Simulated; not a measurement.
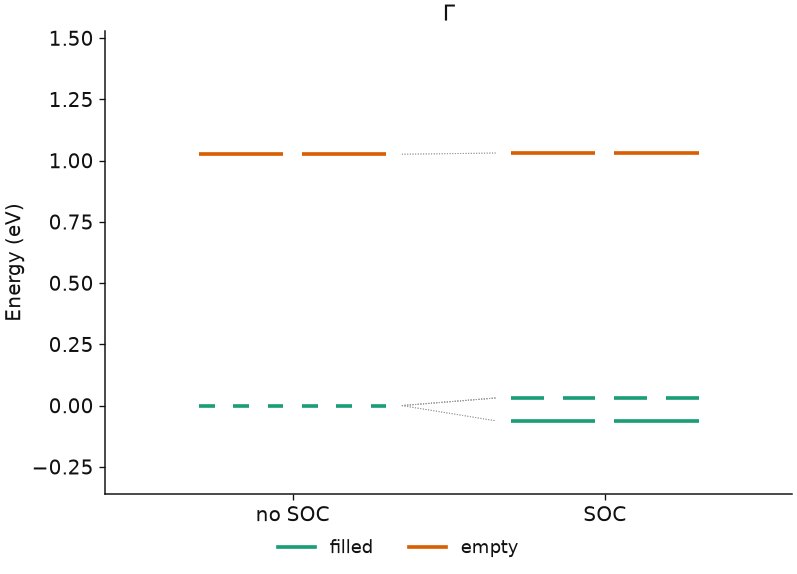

Levels at Γ, each bar one state with spin counted. Zero is the valence top without spin-orbit coupling, and the two sets are aligned on the mean of the six top valence states at Γ.

System: zincblende InP, space group F-43m, 2 atoms in the primitive cell, relaxed with r2SCAN; cubic a = 5.908 Å. Run without spin-orbit coupling: r2SCAN, built-in PAW set, 8×8×8 k mesh, 500 eV cutoff, fixed occupations. Run with it: r2SCAN, built-in PAW set, 8×8×8 k mesh, 500 eV cutoff, Fermi-Dirac smearing of 0.02 eV. Neither carries moments.

How does spin-orbit coupling split the valence top at Γ?

Answer. The threefold valence top at Γ (six states with spin) splits into a fourfold level on top and a twofold one 0.093 eV below it, the split-off level.

What happens to the direct gaps?

Answer. The vertical gap goes from 1.03 to 1.00 eV at Γ. A third of the splitting is 0.03 eV, which accounts for the change at Γ: the fourfold level rises by about that much.

And the smallest gap over all k points computed?

Answer. It narrows from 1.03 eV (valence top at Γ, conduction bottom at Γ) to 1.00 eV.

The PAW data sets were made with another functional. LDA, GGA and most meta-GGA functionals understate gaps.

Of two timed runs behind this (inputs of 2 atoms), the shorter took 5.7 s of wall time and the longer 19 s, on 2 to 4 threads of AMD EPYC 7R13 (Zen 3) or Intel Xeon at 2.5 GHz (Skylake/Cascade Lake), plus one NVIDIA H100 GPU for one of the runs. Among them: r2SCAN single point, 5.7 s on 4 threads. The hosts were shared with other jobs. The program was a development build.
